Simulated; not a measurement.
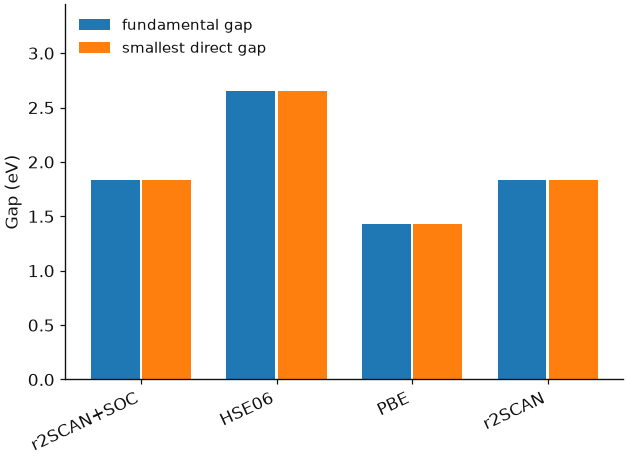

Gaps of GaN, space group R3m (No. 160), 2 atoms in the cell, zincblende type, epitaxial (111) strain +2.0%, at several levels of theory on one cell (plane waves and PAW; edges over the mesh and the special points).

**How does the gap depend on the level, and does its kind change?**

In rising order: PBE 1.43 eV, r2SCAN 1.83 eV, r2SCAN+SOC 1.83 eV and HSE06 2.65 eV. It is direct at every level.

Run times: 4 timed runs behind this needed 1.6 to 15 s of wall time each, on 2 threads of AMD EPYC 7R13 (Zen 3), plus one NVIDIA H100 GPU for 2 of the runs. Shared hosts; development build.
